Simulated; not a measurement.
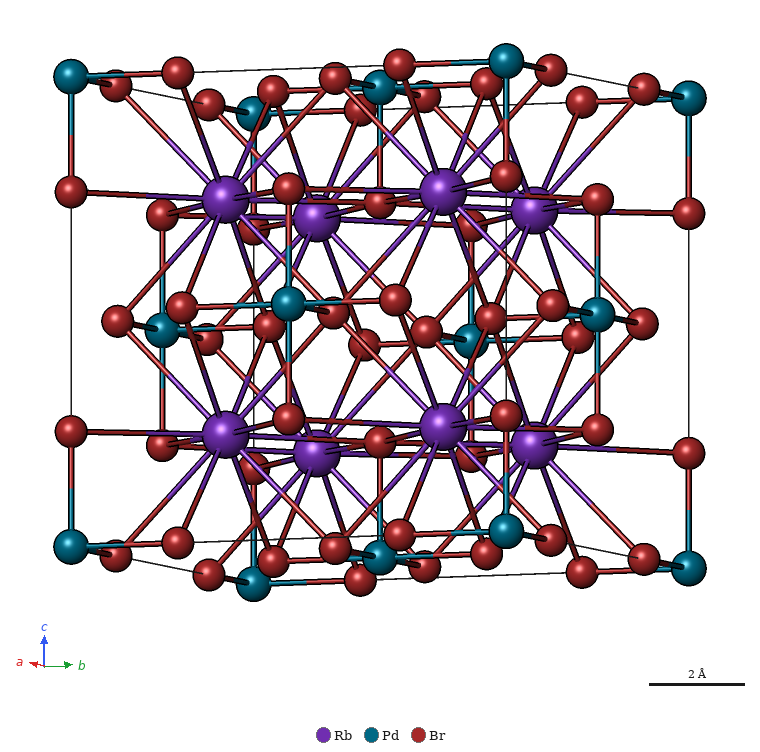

Figure 1. The structure (ball-and-stick view of the cell 4 times as large as that of the calculation, set on its symmetry axes, seen at an oblique angle).

Run report: Rb2PdBr6, single-point calculation (part 1 of 2)

The run: single-point calculation of Rb2PdBr6 (Fm-3m, 9 atoms in the cell). Method and program: DFT PBE+U, scalar-relativistic, plane waves, PAW, Ueff = 6 eV on Pd atom 3 d, spin-polarised.

The structure was built on a prototype by a generator; it need not be a known phase. It belongs to a series of runs on one base structure; here: from atoms, default search. Figures and captions count atoms from 1; the log counts them from 0 in places.

What the program printed
```
Rb: projections on atomic orbitals take those of the free atom [Ar 3d10] 4s2 4p6 5s1, of charge +0.00 (hamiltonian.pseudopotentials.projection_atoms); the dataset's partial waves leave at most 2.5e-6 of an orbital's norm unspanned inside its sphere
Pd: projections on atomic orbitals take those of the free atom [Ar 3d10] 4s2 4p6 4d10, of charge +0.00 (hamiltonian.pseudopotentials.projection_atoms); the dataset's partial waves leave at most 1.0e-5 of an orbital's norm unspanned inside its sphere
Br: projections on atomic orbitals take those of the free atom [Ar 3d10] 4s2 4p5, of charge +0.00 (hamiltonian.pseudopotentials.projection_atoms); the dataset's partial waves leave at most 2.8e-6 of an orbital's norm unspanned inside its sphere
Engine: dft, aarch64-unknown-linux-gnu
Pseudopotentials: kind: paw
Pseudopotential: Rb, paw, valence charge 9, recommended cutoff 420 eV (normal), Rb.paw
Pseudopotential: Pd, paw, valence charge 18, recommended cutoff 420 eV (normal), Pd.paw
Pseudopotential: Br, paw, valence charge 7, recommended cutoff 420 eV (normal), Br.paw
Functional definition: PBE
  parameter kappa = 0.804
  parameter beta = 0.06672455060314922
  exchange = pbe_x(kappa = kappa, mu = beta*pi^2/3)
  correlation = pbe_c(beta = beta)
Crystal: 9 atoms, lattice volume = 251.503 Å³
Basis set: ecut = 420 eV, 4957 PW (Γ), exchange–correlation on 96×96×96 points (8 copies of the dense FFT grid, shifted against one another)
Bands: 50, of which v1, the nominal top of the filled ones, is band 39 counted from 1 (38 counted from 0)
Symmetry: 48 space group operations
Space group: Fm-3m (ITA 225), of the structure as read, at distance tolerance 6.3e-5 Å
Magnetic group: BNS 225.116 (UNI 1618), of the structure as read, at distance tolerance 6.3e-5 Å
k-points: 8 of 64
Non-local potential: Rb, projectors of the file, l = 0: 3, l = 1: 2, l = 2: 2
Non-local potential: Pd, projectors of the file, l = 0: 2, l = 1: 2, l = 2: 2, l = 3: 1
Non-local potential: Br, projectors of the file, l = 0: 2, l = 1: 2, l = 2: 2
PAW form: soft (Blöchl's): semilocal exchange-correlation on the pseudo side does not see the compensation charge
PAW one-centre angular grid: Rb, 110 points (default); XC on 64 Gauss nodes
PAW one-centre angular grid: Pd, 590 points (default); XC on 64 Gauss nodes
PAW one-centre angular grid: Br, 110 points (default); XC on 64 Gauss nodes
Initial density: superposition of atomic densities (chi_scale 0.1, normalization cell, long waves kept (reshape's long-wave potential 0.00 eV rms))
Starting moments: Σ|m| = 4 μB on 1 of 9 sites
Initial wavefunctions: pseudopotential atomic-orbital guess
Functional: x = pbe(κ = 0.804, μ = 0.2195149727645171), c = pbe(β = 0.06672455060314922)
SCF iter   1: F=—  HF=-30217.359509 eV  |F-HF|=—  |Δ(HF+E_count)|=         —  Δρ=6.53e-2 (↑6.53e-2 ↓2.88e-2)  dr2=4.81e1  dr2_m=1.25e0  M=3.657 μB ∫|m|=3.676 μB  β_m=0.30  ethr=3.10e-3  ⟨swp⟩=12.3  Hψ=4283  notcnv=0
preconditioner: auto → Kerker (q_TF=auto, 2.245 Å⁻¹)  [metal: Δε(μ)=0.037 eV  Ē_g=11.436 eV  σ=0.050 eV  W_gap=0.39  n_scr=58 (ndim 8)  ℏωp=19.0 eV  f_vac=0.000  D(μ)=5.49/eV (n_scr^D=26)]
spin=Collinear: Kerker preconditioning applied to the charge; magnetization (m = ρ↑ − ρ↓) channel mixes plain (no charge-response kernel on spin).
SCF iter   2: F=—  HF=-30211.927015 eV  |F-HF|=—  |Δ(HF+E_count)|=    5.43e0  Δρ=5.33e-2 (↑5.33e-2 ↓5.01e-2)  dr2=6.70e0  dr2_m=5.30e0  M=0.153 μB ∫|m|=1.616 μB  β_m=0.30  ethr=3.10e-3  ⟨swp⟩=3.1  Hψ=1758  notcnv=0  defer=73
SCF iter   3: F=—  HF=-30212.430724 eV  |F-HF|=—  |Δ(HF+E_count)|=   5.04e-1  Δρ=4.01e-2 (↑3.87e-2 ↓4.01e-2)  dr2=3.98e0  dr2_m=3.14e0  M=0.050 μB ∫|m|=1.358 μB  β_m=0.30  ethr=3.10e-3  ⟨swp⟩=3.1  Hψ=1099  notcnv=0  defer=67
SCF iter   4: F=—  HF=-30211.576879 eV  |F-HF|=—  |Δ(HF+E_count)|=   8.54e-1  Δρ=2.92e-2 (↑2.92e-2 ↓2.72e-2)  dr2=6.47e-1  dr2_m=1.75e0  M=0.035 μB ∫|m|=1.154 μB  β_m=0.30  ethr=3.10e-3  ⟨swp⟩=4.5  Hψ=1701  notcnv=0  defer=68
SCF iter   5: F=—  HF=-30211.888877 eV  |F-HF|=—  |Δ(HF+E_count)|=   3.12e-1  Δρ=2.21e-2 (↑2.09e-2 ↓2.21e-2)  dr2=3.09e-1  dr2_m=1.00e0  M=0.025 μB ∫|m|=0.987 μB  β_m=0.30  ethr=8.29e-4  ⟨swp⟩=4.4  Hψ=1189  notcnv=0  defer=67
SCF iter   6: F=—  HF=-30212.074428 eV  |F-HF|=—  |Δ(HF+E_count)|=   1.86e-1  Δρ=1.65e-2 (↑1.53e-2 ↓1.65e-2)  dr2=2.95e-2  dr2_m=5.70e-1  M=0.021 μB ∫|m|=0.867 μB  β_m=0.30  ethr=3.96e-4  ⟨swp⟩=4.7  Hψ=1415  notcnv=0  defer=65
SCF iter   7: F=—  HF=-30212.235300 eV  |F-HF|=—  |Δ(HF+E_count)|=   1.61e-1  Δρ=1.22e-2 (↑1.20e-2 ↓1.22e-2)  dr2=1.71e-2  dr2_m=3.34e-1  M=0.019 μB ∫|m|=0.762 μB  β_m=0.30  ethr=3.78e-5  ⟨swp⟩=1.7  Hψ=1194  notcnv=0  defer=65
Mixer restart at iter 7: flushing history
spin-set hold released at iteration 7 (site moments contracting): the magnetisation degrees of freedom join the quasi-Newton model from the next iteration; the mixer history was flushed
SCF iter   8: F=—  HF=-30212.330152 eV  |F-HF|=—  |Δ(HF+E_count)|=   9.49e-2  Δρ=9.56e-3 (↑9.24e-3 ↓9.56e-3)  dr2=1.48e-2  dr2_m=2.01e-1  M=0.019 μB ∫|m|=0.669 μB  β_m=0.63  ethr=2.19e-5  ⟨swp⟩=1.7  Hψ=904  notcnv=0  defer=65
SCF iter   9: F=—  HF=-30212.495814 eV  |F-HF|=—  |Δ(HF+E_count)|=   1.66e-1  Δρ=1.72e-3 (↑1.72e-3 ↓1.49e-3)  dr2=3.17e-3  dr2_m=5.61e-3  M=0.025 μB ∫|m|=0.285 μB  β_m=0.82  ethr=1.90e-5  ⟨swp⟩=2.8  Hψ=1574  notcnv=0  defer=65
SCF iter  10: F=—  HF=-30212.513669 eV  |F-HF|=—  |Δ(HF+E_count)|=   1.79e-2  Δρ=1.07e-3 (↑4.43e-4 ↓1.07e-3)  dr2=3.81e-3  dr2_m=9.16e-4  M=0.025 μB ∫|m|=0.125 μB  β_m=0.83  ethr=4.06e-6  ⟨swp⟩=2.8  Hψ=1624  notcnv=0  defer=65
SCF iter  11: F=—  HF=-30212.516983 eV  |F-HF|=—  |Δ(HF+E_count)|=   3.31e-3  Δρ=6.44e-4 (↑6.44e-4 ↓2.33e-4)  dr2=2.93e-3  dr2_m=1.29e-4  M=0.009 μB ∫|m|=0.041 μB  β_m=0.78  ethr=4.06e-6  ⟨swp⟩=2.3  Hψ=1348  notcnv=0  defer=65
SCF iter  12: F=—  HF=-30212.516959 eV  |F-HF|=—  |Δ(HF+E_count)|=   2.45e-5  Δρ=2.64e-4 (↑2.64e-4 ↓9.42e-5)  dr2=6.19e-4  dr2_m=2.57e-5  M=0.006 μB ∫|m|=0.019 μB  β_m=0.89  ethr=3.76e-6  ⟨swp⟩=2.0  Hψ=800  notcnv=0  defer=65
SCF iter  13: F=—  HF=-30212.516954 eV  |F-HF|=—  |Δ(HF+E_count)|=   4.80e-6  Δρ=5.51e-5 (↑3.65e-5 ↓5.51e-5)  dr2=4.21e-5  dr2_m=8.49e-7  M=0.001 μB ∫|m|=0.003 μB  β_m=0.95  ethr=7.93e-7  ⟨swp⟩=2.1  Hψ=998  notcnv=0  defer=65
SCF iter  14: F=—  HF=-30212.516791 eV  |F-HF|=—  |Δ(HF+E_count)|=   1.63e-4  Δρ=1.65e-5 (↑1.23e-5 ↓1.65e-5)  dr2=6.17e-6  dr2_m=1.44e-7  M=-0.000 μB ∫|m|=0.001 μB  β_m=0.97  ethr=5.40e-8  ⟨swp⟩=2.1  Hψ=1046  notcnv=0  defer=65
SCF iter  15: F=—  HF=-30212.516791 eV  |F-HF|=—  |Δ(HF+E_count)|=   4.55e-7  Δρ=8.37e-6 (↑6.95e-6 ↓8.37e-6)  dr2=5.90e-7  dr2_m=9.95e-8  M=-0.000 μB ∫|m|=0.001 μB  β_m=0.99  ethr=7.91e-9  ⟨swp⟩=2.3  Hψ=1150  notcnv=0  defer=65
iter 16 did not close the SCF: its close was put off for a magnetic moment that had not settled (scf_convergence_deferred on its scf_iter line)
SCF iter  16: F=-30212.516791 eV  HF=-30212.516791 eV  |F-HF|=4.37e-10  |Δ(HF+E_count)|=   4.26e-7  Δρ=2.07e-6 (↑2.07e-6 ↓1.50e-6)  dr2=2.98e-8  dr2_m=4.52e-9  M=-0.000 μB ∫|m|=0.000 μB  β_m=0.99  ethr=1.28e-10  ⟨swp⟩=21.5  Hψ=7726  notcnv=0
iter 17 did not close the SCF: its close was put off for a magnetic moment that had not settled (scf_convergence_deferred on its scf_iter line)
SCF iter  17: F=-30212.516791 eV  HF=-30212.516791 eV  |F-HF|=4.18e-9  |Δ(HF+E_count)|=   2.48e-8  Δρ=6.76e-7 (↑6.76e-7 ↓3.62e-7)  dr2=5.61e-9  dr2_m=9.98e-11  M=-0.000 μB ∫|m|=0.000 μB  β_m=1.00  ethr=3.82e-11  ⟨swp⟩=6.1  Hψ=4760  notcnv=0
SCF iter  18: F=-30212.516791 eV  HF=-30212.516791 eV  |F-HF|=3.64e-11  |Δ(HF+E_count)|=  1.75e-10  Δρ=1.09e-7 (↑1.05e-7 ↓1.09e-7)  dr2=3.11e-10  dr2_m=1.81e-12  M=-0.000 μB ∫|m|=0.000 μB  ethr=7.19e-12  ⟨swp⟩=5.8  Hψ=4415  notcnv=0
SCF 1 converged in 18 iterations: F = -30212.516791 eV  dr2 = 3.11e-10
  greatest PAW one-centre occupation: 0.999 electrons in one spin orbital (limit 2), on the Pd atom at site 2 (counted from 0), in its partial waves of l = 0
```

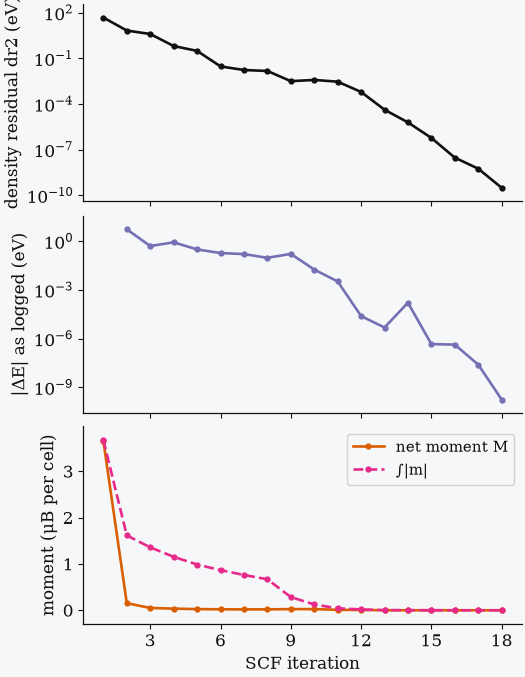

Figure 2. Convergence of the self-consistent field: density residual dr2, size of the energy change and magnetic moment against the SCF iteration. The residual falls almost steadily, with no more than small rises. The net moment goes from 3.7 to 0.0 μB per cell, and ∫|m| falls to zero.

```
WARN: the starting moments were not kept: the SCF closed with an absolute magnetisation of 4.4e-6 μB, where they sum to 4 μB in size (1 site). That is at most 0.1 of that sum. Measured as dr2_m measures the in/out step, that magnetisation stands 7.9e-12 eV from none, at or under the dr2_threshold of 1.0e-7 eV: it is no larger than a step whose dr2_m would equal this threshold. The system may hold no moment; this SCF shows only that its start led to no more than that. To try another start: raise the starting moments (crystal.atoms[].spin, magnetization.per_species, magnetization.initial_magnetization, or on a non-collinear deck that types none of these the spinor_matrix: blocks that start its atoms; where the total moment is fixed, keep their sum and leave initial_magnetization as it is; typed ones take the place of any that the run laid by itself, positive ones on a crystal's lanthanoids without a Hubbard term where scf.initial_density.shell_occupations: [] is typed) or, if the notice of its spin-set hold's release reads "site moments contracting" or "site moments show no strong build", lengthen the hold (scf.mixing.spin_hold: { on: { confirm: 4 } }). Each may lead to a state that holds a moment. A second SCF, from the converged charge density, with the starting moments and any scf.initial_density.shell_occupations laid on it anew, would have followed, and was not run: the deck does not ask for one (magnetization.retry_lost_moments is false, the default). To let it run, set magnetization.retry_lost_moments: true and run the deck again, where that key's refused combinations let it; where memory then withholds it, that run's warning says so.
SCF converged after 18 iterations
Magnetization: -0.0000 μB (39.0000 up, 39.0000 down)
Absolute magnetization: 0.0000 μB (∫|ρ↑−ρ↓|, with the PAW one-centre terms)
Spin contamination: 0.0000 ħ² per cell (⟨S²⟩ above its minimum at these occupations)
Per-site moments (μB) at R_I (Å): [(2.5319123081481824e-9, 1.4614710589599587), (2.531912471905908e-9, 1.4614710589599587), (-2.7002823079256546e-6, 1.01264651478375), (1.587316289744444e-7, 1.01264651478375), (1.587316289529691e-7, 1.0126465147837502), (1.5873162894921286e-7, 1.01264651478375), (1.5873162888748096e-7, 1.0126465147837502), (1.5873162894783452e-7, 1.01264651478375), (1.5873162898736574e-7, 1.0126465147837502)]
Free energy (F): -30212.516791 eV
Harris-Foulkes:  -30212.516791 eV  (|F-HF|=3.64e-11)
Internal energy: -30212.515025 eV  (E = F + TS)
E sigma→0 (E₀):  -30212.515908 eV
Entropy (-TS):   -0.001767 eV (-0.196 meV/atom)
Fermi energy:    4.677375 eV
--- Per-component energies (eV) ---
  E_band       = -588.287864
  E_kinetic    = 1705.044291
  E_local      = -6249.832394  (includes V_loc(G=0)·N_el)
  E_nonlocal   = 985.372992
  E_hartree    = 2287.777829
  E_xc         = -2018.515256
  E_vxc        = -1109.459534  (∫ρ·V_xc dr)
  E_hubbard    = 2.358931  (on-site DFT+U / exact-exchange correction)
  E_vhub       = -22.140157  (the Hubbard potential's part of the band-sum identity)
  E_paw        = -22466.403910  (= ΣΔE_a)
  E_vpaw       = -472.828614  (= ΣTr[D̂ρ^β])
  E_aug_tail   = 0.000225  (compensation charges beyond the density's cutoff)
  E_ewald      = -4458.317733
  E_smearing   = -0.001767  (= −TS)
  E_closure    = -0.000000  (closes the sum)
  Σ components = -30212.516791   (vs F -30212.516791, Δ=0.00e0)
--- Forces (eV/Å), atoms counted from 1 ---
  atom   1  Rb    -0.00000000     0.00000000    -0.00000000
  atom   2  Rb    -0.00000000     0.00000000     0.00000000
  atom   3  Pd    -0.00000000    -0.00000000     0.00000000
  atom   4  Br     0.38492104    -0.00000000    -0.00000000
  atom   5  Br    -0.38492104     0.00000000    -0.00000000
  atom   6  Br     0.00000000     0.38492104    -0.00000000
  atom   7  Br    -0.00000000    -0.38492104    -0.00000000
  atom   8  Br    -0.00000000     0.00000000     0.38492104
  atom   9  Br    -0.00000000    -0.00000000    -0.38492104
  max |Σ_I F_I| component: 5.78e-17 eV/Å
--- Stress (GPa, compression-positive) ---
        4.649000       0.000000       0.000000
        0.000000       4.649000       0.000000
       -0.000000      -0.000000       4.649000
  P = ⅓ Tr σ = 4.6490 GPa (46.490 kbar)
```

The run behind this (9 atoms in its input) took 9.2 s on 4 threads of Arm Neoverse V1, with a peak memory of 0.77 GiB. Launch command: `dft run input.yaml --threads 4 --pin off --max-ram 6144MiB --backend cpu --events-out ev --progress --plain --runs-dir out`. The host was shared, and the program was a development build.
